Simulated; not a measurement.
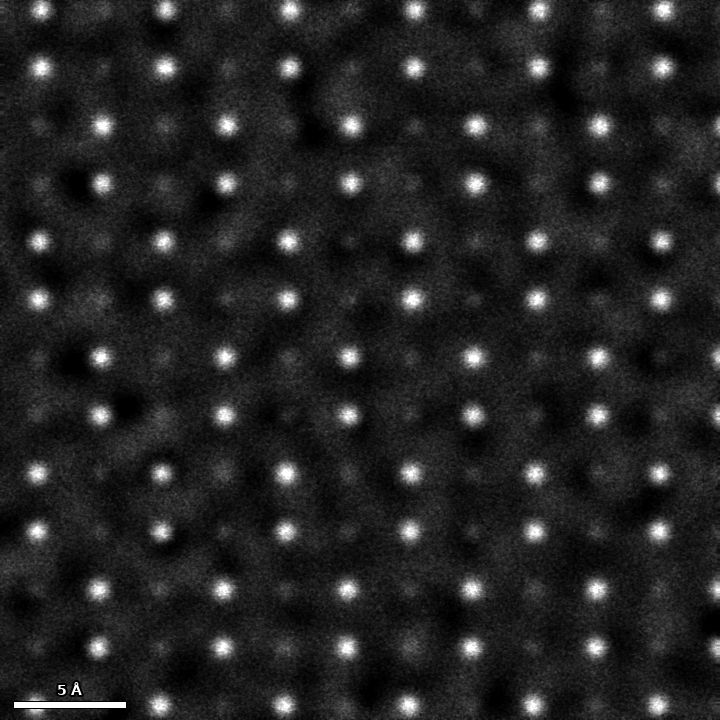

Dark-field STEM-like image of ThGeO$_{4}$ (I4_1/amd, No. 141). The image is simulated as a sum over atoms of Z^1.7, blurred by a 0.69 Å probe (no channelling). Shot noise, a slight drift and the speckle of an amorphous layer were added. Model: the end point of a relaxation at fixed volume with DFT PBE, scalar-relativistic, plane waves, PAW.

```cif
data_structure
_symmetry_space_group_name_H-M 'I4_1/amd:1'
_symmetry_Int_Tables_number 141
_cell_length_a 7.3669
_cell_length_b 7.3669
_cell_length_c 6.6216
_cell_angle_alpha 90.000
_cell_angle_beta 90.000
_cell_angle_gamma 90.000
_cell_volume 359.36
loop_
_atom_site_label
_atom_site_type_symbol
_atom_site_symmetry_multiplicity
_atom_site_Wyckoff_symbol
_atom_site_fract_x
_atom_site_fract_y
_atom_site_fract_z
_atom_site_occupancy
Ge1 Ge 4 b 0.00000 0.00000 0.50000 1
Th1 Th 4 a 0.50000 0.00000 0.75000 1
O1 O 16 h 0.50000 0.31902 0.82023 1
```

Which beam direction gives this image, [111], [110], [112] or [201]? (Directions equivalent by symmetry count as one.)

Answer. [111]. The projected cells are 5.59 × 5.91 Å, 118° for [111]; 3.09 × 3.09 Å, 115° for [110]; 2.05 × 5.21 Å, 90° for [112]; 3.02 × 3.98 Å, 112° for [201], and the image repeats as the [111] one does.

Run time: a run of the PBE fixed-volume relaxation behind this (12 atoms in its input) took 45 s of wall time on 8 threads (processor not recorded). The program was a development build.
